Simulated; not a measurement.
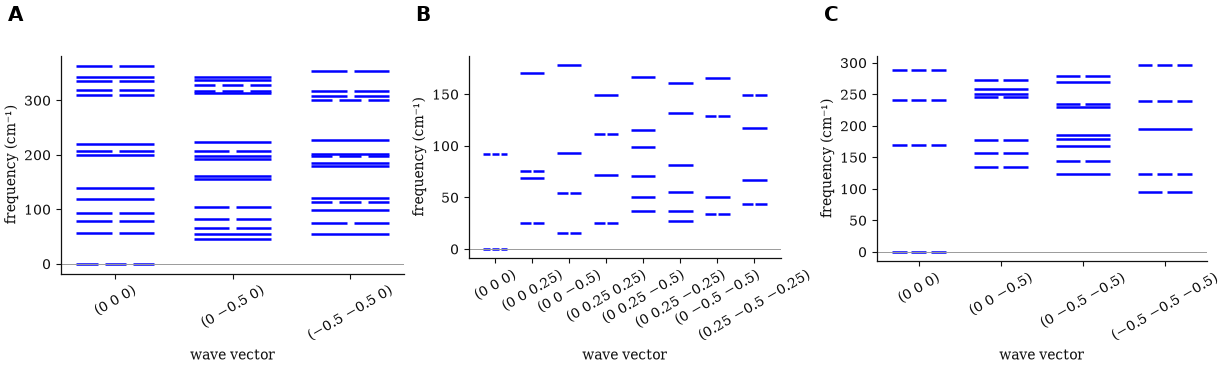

Each panel shows the phonon frequencies at several wave vectors (in fractions of the reciprocal vectors of the given cell) for one of these solids: AgCl, Fm-3m (No. 225), 22.1 Å³/atom; Al₃InAs₄, P-4m2 (No. 115), 24.9 Å³/atom; YAl₃, Pm-3m (No. 221), 19.4 Å³/atom.

Computed with an electronic-structure code: harmonic phonon frequencies at the irreducible points of a q mesh with atoms at rest in the given cell, q in fractions of the reciprocal cell vectors, no long-range term at q = 0, imaginary frequencies are negative, the first points where there are many; plane waves with PAW datasets. Level: PBE, no spin polarisation.

Which panel belongs to which solid?

Answer. A is Al₃InAs₄ (modes from 0.0 to 365.1 cm⁻¹); B is AgCl (modes from 0.0 to 178.4 cm⁻¹); C is YAl₃ (modes from 0.0 to 296.4 cm⁻¹).

For Al₃InAs₄, limits of the calculation: response not fully shown to be converged on the k mesh; vibrations at or below zero.

For YAl₃, limits of the calculation: metal sensitive to the k mesh.

Cost: 3 timed runs behind this (PBE phonon) took 12 to 22 min of wall time each, on 1 to 4 threads of various AMD EPYC and Intel Xeon processors. The hosts were shared, and the program was a development build.
